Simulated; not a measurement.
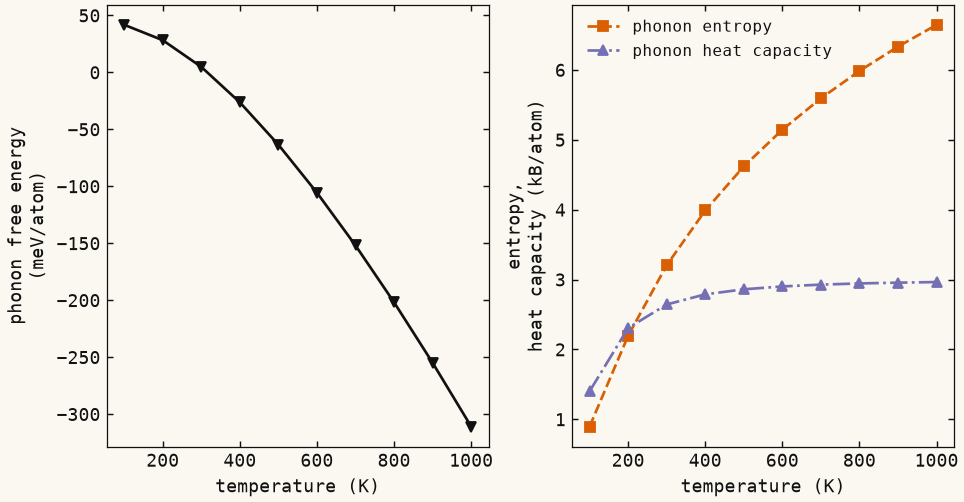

Plotted: phonon free energy, phonon entropy and phonon heat capacity against temperature for GdN, space group Fm-3m (No. 225) (cell built by us, not taken from a database).

Cell as given: a = 3.481 Å, b = 3.481 Å, c = 3.481 Å, α = 60.00°, β = 60.00°, γ = 60.00°; 2 atoms.

Calculation: plane-wave density functional theory, PAW datasets, Gaussian smearing 0.15 eV: harmonic lattice thermodynamics at fixed volume from displacements in the supercell given; kB is Boltzmann's constant. Level: PBEsol, collinear spin. The state reached is ferromagnetic.

PAW set soft_2; wave cutoff 420 eV; symmetry use detected; k mesh of unit cell 12×12×12; supercell (2, 2, 2).

The numbers behind the figure:

| temperature (K) | phonon free energy (meV/atom) | phonon entropy (kB/atom) | phonon heat capacity (kB/atom) |
| --- | --- | --- | --- |
| 100 | 42 | 0.896 | 1.401 |
| 200 | 28 | 2.196 | 2.306 |
| 300 | 5 | 3.205 | 2.643 |
| 400 | −26 | 3.988 | 2.788 |
| 500 | −64 | 4.619 | 2.860 |
| 600 | −106 | 5.144 | 2.901 |
| 700 | −152 | 5.593 | 2.927 |
| 800 | −202 | 5.985 | 2.944 |
| 900 | −255 | 6.333 | 2.955 |
| 1000 | −311 | 6.645 | 2.964 |

Caveats: a metal or a gap under 0.1 eV, low and unstable modes depend on mesh and smearing.

A run of the PBEsol phonon calculation behind this took 1.9 min on 4 threads of Arm Neoverse V2, with a peak memory of 2.2 GiB. The command was `dft run input.yaml --threads 4 --pin off --max-ram 8192MiB --backend cpu --events-out ev --progress --plain --runs-dir out`. The host was shared, and the program was a development build.
